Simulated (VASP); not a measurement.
KCl: geometry relaxation

System: KCl (I4/mmm, 4 atoms in the cell).
Method: Kohn-Sham DFT of a periodic cell, LDA, VASP PAW LDA potentials, recommended (VASP 6.6.1).

The structure was built on a prototype by a generator; it need not be a known phase.

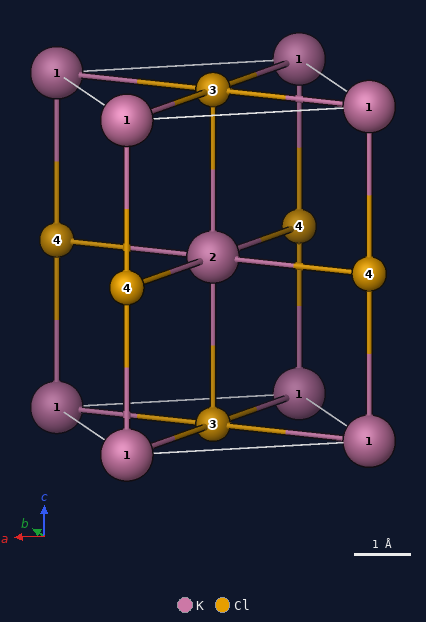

*The starting structure (ball-and-stick view of the cell of the calculation, seen slightly off an axis; atoms are numbered from 1 in the order of the input).*

Outcome

| quantity | value |
| --- | --- |
| outcome | refused by the program |
| space group (tolerance 0.01 Å) | I4/mmm (139) |
| hardware | 1 thread of AMD EPYC (Zen 4), 64 GiB of memory available, shared host |

Diagnosis

The program refused the input: “ERROR: the triple product of the basis vectors is negative exchange two basis vectors ---->  I REFUSE TO CONTINUE WITH THIS SICK JOB ... BYE!!! <----”

INCAR
```
SYSTEM = KCl
PREC = Accurate
ENCUT = 600
EDIFF = 1E-7
ISMEAR = 0
SIGMA = 0.02
LREAL = .FALSE.
LASPH = .TRUE.
NELM = 60
ALGO = Normal
ISIF = 3
LWAVE = .FALSE.
LCHARG = .FALSE.
IBRION = 2
NSW = 40
EDIFFG = -0.01
LATTICE_CONSTRAINTS = .FALSE. .FALSE. .TRUE.
```

KPOINTS
```
regular mesh
0
G
  7 7 5
  0 0 0
```

POSCAR
```
KCl
1.0
    4.5345118168      0.0000000000      0.0000000000
    0.0000000000      4.5345118168      0.0000000000
    0.0000000000      0.0000000000     -6.1323341004
K Cl
2 2
Direct
    0.0000000000      0.0000000000      0.0000000000
    0.5000000000      0.5000000000      0.5000000000
    0.5000000000      0.5000000000      0.0000000000
    0.0000000000      0.0000000000      0.5000000000
```

Launched with:
```bash
cat potpaw_LDA.64/K_sv/POTCAR potpaw_LDA.64/Cl/POTCAR > POTCAR
mpirun -np 1 vasp_std > vasp.out
```

Parts of OUTCAR
```
-----------------------------------------------------------------------------
|                                                                             |
|     EEEEEEE  RRRRRR   RRRRRR   OOOOOOO  RRRRRR      ###     ###     ###     |
|     E        R     R  R     R  O     O  R     R     ###     ###     ###     |
|     E        R     R  R     R  O     O  R     R     ###     ###     ###     |
|     EEEEE    RRRRRR   RRRRRR   O     O  RRRRRR       #       #       #      |
|     E        R   R    R   R    O     O  R   R                               |
|     E        R    R   R    R   O     O  R    R      ###     ###     ###     |
|     EEEEEEE  R     R  R     R  OOOOOOO  R     R     ###     ###     ###     |
|                                                                             |
|     ERROR: the triple product of the basis vectors is negative exchange     |
|     two basis vectors                                                       |
|                                                                             |
|       ---->  I REFUSE TO CONTINUE WITH THIS SICK JOB ... BYE!!! <----       |
|                                                                             |
 -----------------------------------------------------------------------------

1
```

Timing: the LDA cell relaxation behind this (4 atoms in its input) lasted 1.7 s of wall time on one MPI rank of AMD EPYC 9R14 (Zen 4). The machine was shared, so the time is rough.
